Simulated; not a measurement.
## Run report: NaLaF₄, geometry relaxation (part 2 of 3)

The same run, continued: NaLaF₄ (6 atoms in the cell); DFT, PBEsol, plane waves, PAW, no spin polarisation; cutoff 420 eV, 8×8×4 k-mesh, Fermi–Dirac smearing of 0.03 eV. The structure was built on a prototype by a generator; it need not be a known phase.

Geometry of the input (Å; fractional positions):
```
5.7462  -1.5798  0.0000
5.7462  1.5798  0.0000
-2.6420  0.0000  4.8500
Na 0.5000  0.5000  0.5000
La 0.0000  0.0000  0.0000
F  0.6249  0.6249  0.3013
F  0.1220  0.1220  0.7811
F  0.3751  0.3751  0.6987
F  0.8780  0.8780  0.2189
```

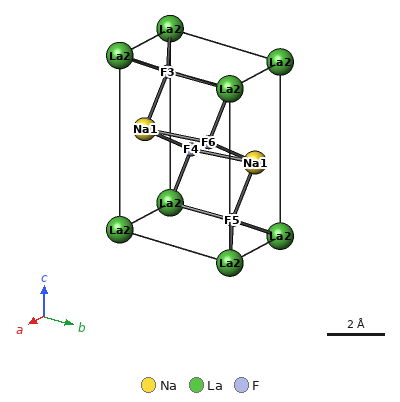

Fig. 1: The geometry at step 29 of the log (ball-and-stick view of the reduced cell, seen slightly off an axis; atoms are numbered from 1 in the order of the input).

### Output, continued
```
relax step  12: F+E_penalty+E_count = -10848.62977393 eV  Δ(F+E_penalty+E_count) = +9.337e-3 eV  max|allowed force component| = 5.688e-2 eV/Å  Δτ_max = 0.0547 Å  P = +0.132 GPa  Ω = 104.309 Å³  energy of the carried Pulay correction = -4.347e-2 eV  (6 SCF iters, dr2 threshold 6.00e-7 eV, accepted)
SCF 13 converged in 5 iterations: F = -10848.632615 eV  dr2 = 1.63e-7
relax step  13: F+E_penalty+E_count = -10848.63261491 eV  Δ(F+E_penalty+E_count) = -2.841e-3 eV  max|allowed force component| = 5.829e-3 eV/Å  Δτ_max = 0.0101 Å  P = +0.004 GPa  Ω = 104.017 Å³  energy of the carried Pulay correction = -4.143e-2 eV  (5 SCF iters, dr2 threshold 3.74e-7 eV, accepted)
SCF 14 converged in 9 iterations: F = -10848.631058 eV  dr2 = 1.61e-11
relax step  14: F+E_penalty+E_count = -10848.63105811 eV  Δ(F+E_penalty+E_count) = +1.557e-3 eV  max|allowed force component| = 4.366e-3 eV/Å  Δτ_max = 0.0073 Å  P = +0.001 GPa  Ω = 104.258 Å³  energy of the carried Pulay correction = -4.310e-2 eV  (9 SCF iters, accepted)
SCF 15 converged in 8 iterations: F = -10848.684884 eV  dr2 = 3.05e-11
relax step  15: F+E_penalty+E_count = -10848.68488387 eV  Δ(F+E_penalty+E_count) = -5.383e-2 eV  max|allowed force component| = 3.498e-3 eV/Å  Δτ_max = 0.0000 Å  P = +0.294 GPa  Ω = 104.258 Å³  stress off target by 5.48e-1 GPa  SCF on the basis re-selected at this cell (its energy is not comparable with the rows above)  (8 SCF iters)
SCF 16 converged in 5 iterations: F = -10848.688375 eV  dr2 = 4.04e-7
relax step  16: F+E_penalty+E_count = -10848.68837544 eV  Δ(F+E_penalty+E_count) = -3.492e-3 eV  max|allowed force component| = 4.960e-3 eV/Å  Δτ_max = 0.0158 Å  P = +0.179 GPa  Ω = 103.967 Å³  energy of the carried Pulay correction = +8.882e-4 eV  (5 SCF iters, dr2 threshold 6.00e-7 eV, accepted)
SCF 17 converged in 7 iterations: F = -10848.698024 eV  dr2 = 8.19e-8
relax step  17: F+E_penalty+E_count = -10848.69802419 eV  Δ(F+E_penalty+E_count) = -9.649e-3 eV  max|allowed force component| = 3.411e-2 eV/Å  Δτ_max = 0.0468 Å  P = -0.013 GPa  Ω = 102.991 Å³  energy of the carried Pulay correction = +3.688e-3 eV  (7 SCF iters, dr2 threshold 3.31e-7 eV, accepted)
SCF 18 converged in 8 iterations: F = -10848.730114 eV  dr2 = 2.47e-8
relax step  18: F+E_penalty+E_count = -10848.73011385 eV  Δ(F+E_penalty+E_count) = -3.209e-2 eV  max|allowed force component| = 9.564e-2 eV/Å  Δτ_max = 0.0710 Å  P = -0.127 GPa  Ω = 100.080 Å³  energy of the carried Pulay correction = +1.071e-2 eV  (8 SCF iters, dr2 threshold 1.16e-7 eV, accepted)
SCF 19 converged in 7 iterations: F = -10848.800909 eV  dr2 = 3.07e-7
relax step  19: F+E_penalty+E_count = -10848.80090908 eV  Δ(F+E_penalty+E_count) = -7.080e-2 eV  max|allowed force component| = 1.967e-1 eV/Å  Δτ_max = 0.0738 Å  P = +0.005 GPa  Ω = 96.365 Å³  energy of the carried Pulay correction = +1.736e-2 eV  (7 SCF iters, dr2 threshold 6.00e-7 eV, accepted)
SCF 20 converged in 7 iterations: F = -10848.922892 eV  dr2 = 3.86e-7
relax step  20: F+E_penalty+E_count = -10848.92289249 eV  Δ(F+E_penalty+E_count) = -1.220e-1 eV  max|allowed force component| = 3.129e-1 eV/Å  Δτ_max = 0.0765 Å  P = +0.310 GPa  Ω = 92.531 Å³  energy of the carried Pulay correction = +2.216e-2 eV  (7 SCF iters, dr2 threshold 6.00e-7 eV, accepted)
SCF 21 converged in 7 iterations: F = -10849.087398 eV  dr2 = 5.49e-7
relax step  21: F+E_penalty+E_count = -10849.08739793 eV  Δ(F+E_penalty+E_count) = -1.645e-1 eV  max|allowed force component| = 3.794e-1 eV/Å  Δτ_max = 0.0816 Å  P = +1.203 GPa  Ω = 88.447 Å³  energy of the carried Pulay correction = +2.558e-2 eV  (7 SCF iters, dr2 threshold 6.00e-7 eV, accepted)
SCF 22 converged in 8 iterations: F = -10849.190445 eV  dr2 = 5.00e-8
relax step  22: F+E_penalty+E_count = -10849.19044546 eV  Δ(F+E_penalty+E_count) = -1.030e-1 eV  max|allowed force component| = 1.509e-1 eV/Å  Δτ_max = 0.0895 Å  P = +3.165 GPa  Ω = 84.669 Å³  energy of the carried Pulay correction = +2.766e-2 eV  (8 SCF iters, dr2 threshold 6.00e-7 eV, accepted)
SCF 23 converged in 8 iterations: F = -10849.016422 eV  dr2 = 3.21e-7
relax step  23: F+E_penalty+E_count = -10849.01642175 eV  Δ(F+E_penalty+E_count) = +1.740e-1 eV  max|allowed force component| = 4.450e-1 eV/Å  Δτ_max = 0.1201 Å  P = -5.388 GPa  Ω = 93.071 Å³  energy of the carried Pulay correction = +2.177e-2 eV  (8 SCF iters, dr2 threshold 6.00e-7 eV, rejected (line search))
SCF 24 converged in 11 iterations: F = -10849.229503 eV  dr2 = 1.30e-11
relax step  24: F+E_penalty+E_count = -10849.22950251 eV  Δ(F+E_penalty+E_count) = -3.906e-2 eV  max|allowed force component| = 2.710e-2 eV/Å  Δτ_max = 0.0823 Å  P = +0.305 GPa  Ω = 86.801 Å³  energy of the carried Pulay correction = +2.674e-2 eV  (11 SCF iters, accepted)
SCF 25 converged in 5 iterations: F = -10849.231018 eV  dr2 = 2.97e-7
relax step  25: F+E_penalty+E_count = -10849.23101802 eV  Δ(F+E_penalty+E_count) = -1.516e-3 eV  max|allowed force component| = 4.772e-2 eV/Å  Δτ_max = 0.0080 Å  P = -0.062 GPa  Ω = 87.106 Å³  energy of the carried Pulay correction = +2.658e-2 eV  (5 SCF iters, dr2 threshold 6.00e-7 eV, accepted)
SCF 26 converged in 5 iterations: F = -10849.231288 eV  dr2 = 1.14e-7
relax step  26: F+E_penalty+E_count = -10849.23128753 eV  Δ(F+E_penalty+E_count) = -2.695e-4 eV  max|allowed force component| = 2.682e-2 eV/Å  Δτ_max = 0.0059 Å  P = +0.071 GPa  Ω = 87.205 Å³  energy of the carried Pulay correction = +2.653e-2 eV  (5 SCF iters, dr2 threshold 3.64e-7 eV, accepted)
SCF 27 converged in 5 iterations: F = -10849.231421 eV  dr2 = 2.00e-8
relax step  27: F+E_penalty+E_count = -10849.23142090 eV  Δ(F+E_penalty+E_count) = -1.334e-4 eV  max|allowed force component| = 1.135e-3 eV/Å  Δτ_max = 0.0015 Å  P = +0.006 GPa  Ω = 87.167 Å³  energy of the carried Pulay correction = +2.655e-2 eV  (5 SCF iters, dr2 threshold 1.35e-7 eV, accepted)
SCF 28 converged in 9 iterations: F = -10849.359225 eV  dr2 = 3.33e-12
relax step  28: F+E_penalty+E_count = -10849.35922517 eV  Δ(F+E_penalty+E_count) = -1.278e-1 eV  max|allowed force component| = 5.561e-3 eV/Å  Δτ_max = 0.0000 Å  P = +2.412 GPa  Ω = 87.167 Å³  stress off target by 4.47e0 GPa  SCF on the basis re-selected at this cell (its energy is not comparable with the rows above)  (9 SCF iters)
SCF 29 converged in 7 iterations: F = -10849.414383 eV  dr2 = 2.37e-7
relax step  29: F+E_penalty+E_count = -10849.41438321 eV  Δ(F+E_penalty+E_count) = -5.516e-2 eV  max|allowed force component| = 4.330e-2 eV/Å  Δτ_max = 0.0480 Å  P = +1.009 GPa  Ω = 89.534 Å³  energy of the carried Pulay correction = -8.601e-3 eV  (7 SCF iters, dr2 threshold 6.00e-7 eV, accepted)
SCF 30 converged in 7 iterations: F = -10849.424944 eV  dr2 = 1.24e-7
relax step  30: F+E_penalty+E_count = -10849.42494440 eV  Δ(F+E_penalty+E_count) = -1.056e-2 eV  max|allowed force component| = 3.893e-2 eV/Å  Δτ_max = 0.0450 Å  P = +0.040 GPa  Ω = 91.421 Å³  energy of the carried Pulay correction = -1.532e-2 eV  (7 SCF iters, dr2 threshold 6.00e-7 eV, accepted)
SCF 31 converged in 5 iterations: F = -10849.425732 eV  dr2 = 6.85e-8
relax step  31: F+E_penalty+E_count = -10849.42573216 eV  Δ(F+E_penalty+E_count) = -7.878e-4 eV  max|allowed force component| = 8.106e-3 eV/Å  Δτ_max = 0.0058 Å  P = +0.009 GPa  Ω = 91.364 Å³  energy of the carried Pulay correction = -1.512e-2 eV  (5 SCF iters, dr2 threshold 2.27e-7 eV, accepted)
SCF 32 converged in 5 iterations: F = -10849.425753 eV  dr2 = 1.60e-8
relax step  32: F+E_penalty+E_count = -10849.42575334 eV  Δ(F+E_penalty+E_count) = -2.118e-5 eV  max|allowed force component| = 1.292e-3 eV/Å  Δτ_max = 0.0078 Å  P = +0.005 GPa  Ω = 91.392 Å³  energy of the carried Pulay correction = -1.522e-2 eV  (5 SCF iters, dr2 threshold 4.07e-8 eV, accepted)
SCF 33 converged in 8 iterations: F = -10849.460726 eV  dr2 = 1.49e-11
relax step  33: F+E_penalty+E_count = -10849.46072571 eV  Δ(F+E_penalty+E_count) = -3.497e-2 eV  max|allowed force component| = 1.535e-3 eV/Å  Δτ_max = 0.0000 Å  P = +0.652 GPa  Ω = 91.392 Å³  stress off target by 1.38e0 GPa  SCF on the basis re-selected at this cell (its energy is not comparable with the rows above)  (8 SCF iters)
SCF 34 converged in 7 iterations: F = -10849.464218 eV  dr2 = 9.89e-8
relax step  34: F+E_penalty+E_count = -10849.46421850 eV  Δ(F+E_penalty+E_count) = -3.493e-3 eV  max|allowed force component| = 3.493e-3 eV/Å  Δτ_max = 0.0270 Å  P = +0.114 GPa  Ω = 92.856 Å³  energy of the carried Pulay correction = -5.453e-3 eV  (7 SCF iters, dr2 threshold 6.00e-7 eV, accepted)
SCF 35 converged in 6 iterations: F = -10849.462840 eV  dr2 = 7.61e-8
relax step  35: F+E_penalty+E_count = -10849.46284020 eV  Δ(F+E_penalty+E_count) = +1.378e-3 eV  max|allowed force component| = 2.157e-2 eV/Å  Δτ_max = 0.0088 Å  P = +0.053 GPa  Ω = 93.276 Å³  energy of the carried Pulay correction = -7.159e-3 eV  (6 SCF iters, dr2 threshold 1.56e-7 eV, accepted)
SCF 36 converged in 5 iterations: F = -10849.462991 eV  dr2 = 3.28e-8
relax step  36: F+E_penalty+E_count = -10849.46299074 eV  Δ(F+E_penalty+E_count) = -1.505e-4 eV  max|allowed force component| = 4.526e-3 eV/Å  Δτ_max = 0.0023 Å  P = -0.023 GPa  Ω = 93.250 Å³  energy of the carried Pulay correction = -7.056e-3 eV  (5 SCF iters, dr2 threshold 4.89e-8 eV, accepted)
SCF 37 converged in 7 iterations: F = -10849.471737 eV  dr2 = 8.19e-12
relax step  37: F+E_penalty+E_count = -10849.47173710 eV  Δ(F+E_penalty+E_count) = -8.746e-3 eV  max|allowed force component| = 4.899e-3 eV/Å  Δτ_max = 0.0000 Å  P = +0.040 GPa  Ω = 93.250 Å³  stress off target by 2.06e-1 GPa  SCF on the basis re-selected at this cell (its energy is not comparable with the rows above)  (7 SCF iters)
SCF 38 converged in 5 iterations: F = -10849.471274 eV  dr2 = 9.15e-8
relax step  38: F+E_penalty+E_count = -10849.47127395 eV  Δ(F+E_penalty+E_count) = +4.631e-4 eV  max|allowed force component| = 5.145e-4 eV/Å  Δτ_max = 0.0060 Å  P = +0.014 GPa  Ω = 93.495 Å³  energy of the carried Pulay correction = -8.397e-4 eV  (5 SCF iters, dr2 threshold 1.06e-7 eV, accepted)
SCF 39 converged in 7 iterations: F = -10849.472175 eV  dr2 = 1.26e-11
relax step  39: F+E_penalty+E_count = -10849.47217510 eV  Δ(F+E_penalty+E_count) = -9.011e-4 eV  max|allowed force component| = 5.049e-4 eV/Å  Δτ_max = 0.0000 Å  P = +0.020 GPa  Ω = 93.495 Å³  stress off target by 7.55e-2 GPa  SCF on the basis re-selected at this cell (its energy is not comparable with the rows above)  (7 SCF iters)
SCF 40 converged in 6 iterations: F = -10849.471885 eV  dr2 = 3.88e-9
relax step  40: F+E_penalty+E_count = -10849.47188506 eV  Δ(F+E_penalty+E_count) = +2.900e-4 eV  max|allowed force component| = 8.533e-4 eV/Å  Δτ_max = 0.0020 Å  P = -0.002 GPa  Ω = 93.592 Å³  energy of the carried Pulay correction = -3.292e-4 eV  (6 SCF iters, dr2 threshold 1.43e-8 eV, accepted)
iter 1 solved again at ethr=2.36e-7 eV; its pass at ethr=3.10e-3 eV (dr2=1.13e-4 eV) is discarded
SCF iter   1: F=—  HF=-10849.472059 eV  |F-HF|=—  |Δ(HF+E_count)|=         —  Δρ=4.90e-5  dr2=1.13e-7  ethr=2.36e-7  ⟨swp⟩=3.0  Hψ=14813  notcnv=0
preconditioner: auto → Resta (q_TF=auto, 2.441 Å⁻¹)  ε∞=3.8  [insulator: Δε(μ)=6.168 eV  Ē_g=15.214 eV  σ=0.030 eV  W_gap=1.00  n_scr=28 (ndim 8)  ℏωp=25.5 eV  f_vac=0.158  D(μ)=0.00/eV (n_scr^D=0)  ε∞_Penn≈3.8]
SCF iter   2: F=—  HF=-10849.472236 eV  |F-HF|=—  |Δ(HF+E_count)|=   1.76e-4  Δρ=2.47e-5  dr2=3.59e-8  ethr=2.36e-10  ⟨swp⟩=2.8  Hψ=4558  notcnv=0
SCF iter   3: F=—  HF=-10849.472248 eV  |F-HF|=—  |Δ(HF+E_count)|=   1.20e-5  Δρ=1.20e-5  dr2=6.48e-9  ethr=7.47e-11  ⟨swp⟩=2.0  Hψ=3856  notcnv=0
SCF iter   4: F=—  HF=-10849.472251 eV  |F-HF|=—  |Δ(HF+E_count)|=   3.20e-6  Δρ=4.88e-6  dr2=1.61e-9  ethr=1.35e-11  ⟨swp⟩=2.0  Hψ=3871  notcnv=0
SCF iter   5: F=—  HF=-10849.472251 eV  |F-HF|=—  |Δ(HF+E_count)|=   5.76e-7  Δρ=1.05e-6  dr2=1.76e-10  ethr=3.35e-12  ⟨swp⟩=2.0  Hψ=3906  notcnv=0
SCF iter   6: F=-10849.472251 eV  HF=-10849.472251 eV  |F-HF|=4.33e-10  |Δ(HF+E_count)|=   2.49e-8  Δρ=2.82e-7  dr2=4.00e-11  ethr=1.00e-12  ⟨swp⟩=4.0  Hψ=8242  notcnv=0
SCF 41 converged in 6 iterations: F = -10849.472251 eV  dr2 = 4.00e-11
relax step  41: F+E_penalty+E_count = -10849.47225142 eV  Δ(F+E_penalty+E_count) = -3.664e-4 eV  max|allowed force component| = 8.455e-4 eV/Å  Δτ_max = 0.0000 Å  P = +0.000 GPa  Ω = 93.592 Å³  stress off target by 1.29e-2 GPa  SCF on the basis re-selected at this cell (its energy is not comparable with the rows above)  (6 SCF iters)
basis re-selected at this cell: Δ(F+E_penalty+E_count) = -3.664e-4 eV, ΔP = +0.002 GPa vs the last step (what re-selecting the basis moved, of the pressure what is left beyond the Pulay correction that the steps carried, after the strain that the cell walked since its last selection, with what the two solves' SCF thresholds leave and, on support functions, any second-order correction that the steps lacked; it is no measure of the basis error at this ecutwfc). This SCF's stress stands 1.29e-2 GPa from its target on what of the cell is left free (relax.cell.stress_tol is 5.00e-2 GPa) and its largest allowed force component is 8.46e-4 eV/Å (relax.f_tol is 1.00e-2 eV/Å): within both
SCF converged after 6 iterations
Free energy (F): -10849.472251 eV
Harris-Foulkes:  -10849.472251 eV  (|F-HF|=4.33e-10)
Internal energy: -10849.472251 eV  (E = F + TS)
E sigma→0 (E₀):  -10849.472251 eV
Fermi energy:    5.986482 eV
--- Per-component energies (eV) ---
  E_band       = -401.215665
  E_kinetic    = 1139.383592
  E_local      = -4032.239428  (includes V_loc(G=0)·N_el)
  E_nonlocal   = 508.811040
  E_hartree    = 1477.831072
  E_xc         = -492.848416
  E_vxc        = -604.456921  (∫ρ·V_xc dr)
  E_paw        = -6357.508361  (= ΣΔE_a)
  E_vpaw       = -368.384144  (= ΣTr[D̂ρ^β])
  E_aug_tail   = 0.008034  (compensation charges beyond the density's cutoff)
  E_ewald      = -3093.303759
  E_core_change = 0.393974  (= ΣΔE_core)
  E_smearing   = -0.000000  (= −TS)
  E_closure    = 0.000000  (closes the sum)
  Σ components = -10849.472251   (vs F -10849.472251, Δ=0.00e0)
--- Forces (eV/Å), atoms counted from 1 ---
  atom   1  Na     0.00000000     0.00000000     0.00000000
  atom   2  La     0.00000000     0.00000000     0.00000000
  atom   3  F     -0.00010824     0.00000000    -0.00023416
  atom   4  F     -0.00084552     0.00000000     0.00036495
  atom   5  F      0.00010824     0.00000000     0.00023416
  atom   6  F      0.00084552     0.00000000    -0.00036495
  max |Σ_I F_I| component: 1.08e-19 eV/Å
--- Stress (GPa, compression-positive) ---
        0.006801       0.000000      -0.009111
        0.000000      -0.004931       0.000000
       -0.009111       0.000000      -0.000598
  P = ⅓ Tr σ = 0.0004 GPa (0.004 kbar)
--- Relaxed structure (34 steps of the walk, 33 accepted, 7 SCFs on fresh bases) ---
  F+E_penalty+E_count = -10849.47225142 eV   max|allowed force component| = 8.455e-4 eV/Å   (the final SCF, on the basis selected at the relaxed cell)
  cell:  # Å, volume = 93.5919 Å³
    - [6.150179744083619, -2.06478213069834, -1.9373503001484382]
    - [6.150179744083619, 2.06478213069834, -1.9373503001484382]
    - [-4.462984813599626, 0.0, 5.090944239861533]
  atoms:
    - { symbol: Na, position: [0.5, 0.5, 0.5] }
    - { symbol: La, position: [3.003043929309172e-20, 3.003043929309172e-20, -1.0115534999723454e-18] }
    - { symbol: F, position: [0.6347846410306087, 0.6347846410306087, 0.3652612886755988] }
    - { symbol: F, position: [0.11855366694503999, 0.11855366694503999, 0.8814205104587447] }
    - { symbol: F, position: [0.3652153589693911, 0.3652153589693911, 0.6347387113244007] }
    - { symbol: F, position: [0.8814463330549607, 0.8814463330549607, 0.11857948954125563] }
```

### Trajectory as extended XYZ (Å, eV, eV/Å), 28 of the 41 frames kept, from step=1 to step=41
```
6
Lattice="5.7462 -1.5798 0.0000 5.7462 1.5798 0.0000 -2.6420 0.0000 4.8500" Properties=species:S:1:pos:R:3:forces:R:3 step=1 energy=-10846.73971 pressure_GPa=14.71
Na    4.4252    0.0000    2.4250    0.0000   0.0000   0.0000
La    0.0000    0.0000    0.0000    0.0000   0.0000   0.0000
F     6.3856    0.0000    1.4612    0.2639   0.0000   0.6878
F    -0.6615    0.0000    3.7883   -0.4231   0.0000  -0.0592
F     2.4647    0.0000    3.3888   -0.2639   0.0000  -0.6878
F     9.5119    0.0000    1.0617    0.4231   0.0000   0.0592
6
Lattice="5.7460 -1.6568 -0.0731 5.7460 1.6568 -0.0731 -2.7037 0.0000 4.9897" Properties=species:S:1:pos:R:3:forces:R:3 step=2 energy=-10847.51280 pressure_GPa=6.37
Na    4.3942    0.0000    2.4218    0.0000   0.0000   0.0000
La    0.0000    0.0000    0.0000    0.0000   0.0000   0.0000
F     6.3581    0.0000    1.4258   -0.1413   0.0000  -0.3070
F    -0.7555    0.0000    3.8511   -0.4953   0.0000   0.1045
F     2.4304    0.0000    3.4177    0.1413   0.0000   0.3070
F     9.5439    0.0000    0.9924    0.4953   0.0000  -0.1045
6
Lattice="5.6175 -1.8094 -0.3296 5.6175 1.8094 -0.3296 -2.8611 0.0000 5.2205" Properties=species:S:1:pos:R:3:forces:R:3 step=4 energy=-10848.18003 pressure_GPa=-0.81
Na    4.1869    0.0000    2.2806    0.0000   0.0000   0.0000
La    0.0000    0.0000    0.0000    0.0000   0.0000   0.0000
F     6.1075    0.0000    1.0760   -0.0515   0.0000  -0.1788
F    -0.9972    0.0000    3.9779   -0.0838   0.0000  -0.0130
F     2.2664    0.0000    3.4852    0.0515   0.0000   0.1788
F     9.3711    0.0000    0.5833    0.0838   0.0000   0.0130
6
Lattice="5.4498 -1.8193 -0.4505 5.4498 1.8193 -0.4505 -2.8860 0.0000 5.2645" Properties=species:S:1:pos:R:3:forces:R:3 step=5 energy=-10848.22065 pressure_GPa=-0.67
Na    4.0068    0.0000    2.1817    0.0000   0.0000   0.0000
La    0.0000    0.0000    0.0000    0.0000   0.0000   0.0000
F     5.9216    0.0000    0.9405   -0.0237   0.0000  -0.0635
F    -1.0389    0.0000    4.0021    0.0100   0.0000  -0.0471
F     2.0919    0.0000    3.4230    0.0237   0.0000   0.0635
F     9.0525    0.0000    0.3613   -0.0100   0.0000   0.0471
6
Lattice="5.2890 -1.8170 -0.5595 5.2890 1.8170 -0.5595 -2.9041 0.0000 5.2866" Properties=species:S:1:pos:R:3:forces:R:3 step=7 energy=-10848.24423 pressure_GPa=0.05
Na    3.8370    0.0000    2.0838    0.0000   0.0000   0.0000
La    0.0000    0.0000    0.0000    0.0000   0.0000   0.0000
F     5.7458    0.0000    0.8285   -0.0076   0.0000   0.0067
F    -1.0641    0.0000    4.0066    0.0327   0.0000  -0.0237
F     1.9282    0.0000    3.3391    0.0076   0.0000  -0.0067
F     8.7381    0.0000    0.1610   -0.0327   0.0000   0.0237
```

Time and hardware: the PBEsol relaxation behind this (6 atoms in its input) took 4.2 min of wall time on 2 threads of Arm Neoverse V1, with a peak memory of 0.57 GiB. Command: `dft run input.yaml --threads 2 --pin off --max-ram 2211MiB --backend cpu --events-out ev --progress --plain --runs-dir out`. The host was shared with other jobs. The program was a development build.
